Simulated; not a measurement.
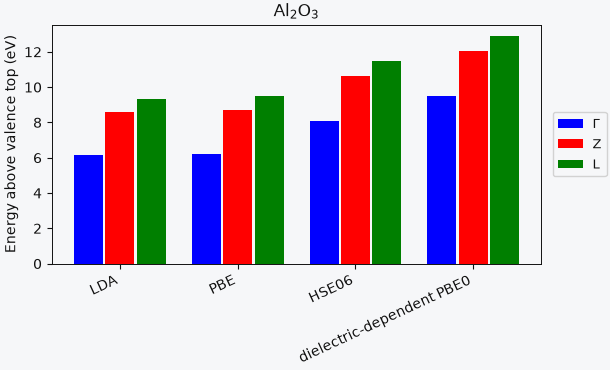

Lowest conduction level at each named k point, counted from the valence-band top at Γ, by several methods on one cell of corundum-type Al2O3, space group R-3c, 10 atoms in the primitive cell, relaxed with r2SCAN; a = 4.759 Å, c = 12.995 Å (hexagonal axes). All runs are without spin-orbit coupling and carry no moments. In reduced coordinates of the cell that was run, Z is (0.5, 0.5, 0.5) and L is (0.5, 0, 0). The cell is at 8 GPa in PBE.

Q: Does dielectric-dependent PBE0 shift these levels rigidly from PBE?

A: The shifts are +3.25 eV at Γ, +3.37 eV at Z and +3.40 eV at L, and at points that aren't plotted +3.26 eV (F), +3.40 eV (B) and +3.42 eV (Q): over the named points that both runs hold, a spread of 0.17 eV on a mean of 3.35 eV, so one shift describes them well.

Q: How do the methods rank at Γ?

A: From low to high: LDA 6.18, PBE 6.24, HSE06 8.11, dielectric-dependent PBE0 9.49 eV.

Q: Do the methods agree on which of these conduction levels is lowest?

A: Yes: all put it at Γ.

| method | program | Γ (eV) | Z (eV) | L (eV) |
| --- | --- | --- | --- | --- |
| LDA | unnamed code | 6.18 | 8.57 | 9.32 |
| PBE | unnamed code | 6.24 | 8.70 | 9.49 |
| HSE06 | unnamed code | 8.11 | 10.65 | 11.47 |
| dielectric-dependent PBE0 | unnamed code | 9.49 | 12.07 | 12.89 |

Settings. LDA: built-in PAW set, 6×6×6 k mesh, 420 eV cutoff, fixed occupations. PBE: built-in PAW set, 6×6×6 k mesh, 420 eV cutoff, Fermi-Dirac smearing of 0.02 eV. HSE06: built-in PAW set, 4×4×4 k mesh, 420 eV cutoff, fixed occupations. dielectric-dependent PBE0: built-in PAW set, 4×4×4 k mesh, 420 eV cutoff, fixed occupations.

These are four of the 6 methods that were run on this cell. LDA, HSE06 and dielectric-dependent PBE0: the PAW data sets were made with another functional. LDA, GGA and most meta-GGA functionals understate gaps. In reduced coordinates of the cell that was run, F is (0.5, 0.5, 0), B is (0.766, 0.5, 0.234) and Q is (0.633, 0.367, 0).

Cost: 4 timed runs behind this (inputs of 10 atoms) took 2 to 70 s of wall time each, on 4 threads of Arm Neoverse V1. Among them: LDA single point, 2 s; PBE band structure, 3.1 s; HSE06 single point, 52 s. Launch command: `dft run input.yaml --threads 4 --pin off --max-ram 7372MiB --backend cpu --events-out ev --progress --plain --runs-dir out`. This isn't a like-for-like benchmark. The hosts were shared, and the program was a development build.
